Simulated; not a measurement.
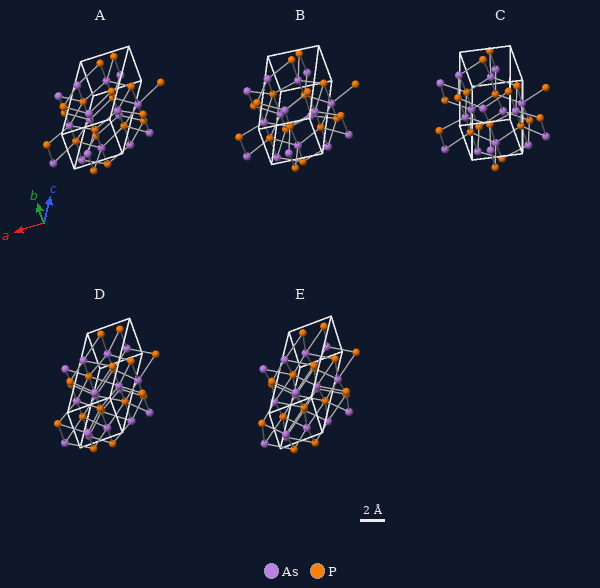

5 geometries from one relaxation of crystalline AsP (built on the BeO-186 type type), in shuffled order. Style: ball-and-stick. Shown: the cell of the calculation, reduced to other axes, from a free direction. Lengths and directions refer to the drawn axes.

Case: shaken.

All numbers below come from DFT, PBEsol, plane waves, PAW. Set-up: plane-wave cutoff 420 eV; k-point mesh 6 × 6 × 4; occupations fermi dirac; smearing width 0.05 eV; no spin polarisation; cell and atoms relaxed; force threshold 0.01 eV/Å; at most 120 steps.

**Put them in the order of the run, from the start to the converged end.**

C, B, A, D, E. They are steps 0, 5, 8, 11, 28, at +252 meV per atom, +203 meV per atom, +129 meV per atom, +47.5 meV per atom relative to the last. The largest move relative to the cell is that of an As atom, 0.59 Å roughly along [3 0 1]. Largest moves by element: As 0.59 Å, P 0.58 Å. The volume changes by −16.1 %, with a 4.370 → 3.819 Å (−12.6 %), b 5.281 → 5.285 Å (+0.1 %), c 7.539 → 8.192 Å (+8.7 %), α 90.3° → 88.2°, β 90.2° → 117.8°, γ 90.9° → 93.9°. Some distances before and after: As–P 5.112 → 2.427 Å, As–P 4.903 → 2.427 Å, As–P 5.172 → 2.872 Å, As–P 5.005 → 2.871 Å. New near contacts form: As–P (4.90 → 2.43 Å), As–P (5.11 → 2.43 Å). Bond angles that change, for instance: P–As–P 118.7° → 96.6°, As–P–As 116.8° → 96.6°, P–As–P 115.4° → 96.6°. Within 0.06 Å the space group is P1 at the start and R3m at the end; at a tighter tolerance it can be lower. The energy falls by 252 meV per atom in 24 accepted moves (28 points after the start). Largest force component: 0.5 eV/Å at the start, 0.003 eV/Å at the end. The pressure goes from −0.81 to 0.01 GPa. The line search rejected the trial steps at points 13, 15 of the run, counted from 0. The SCF was repeated twice at an unchanged geometry on a basis and grid sized afresh for the cell, which shifted the energy by 6.0 meV per atom at most.
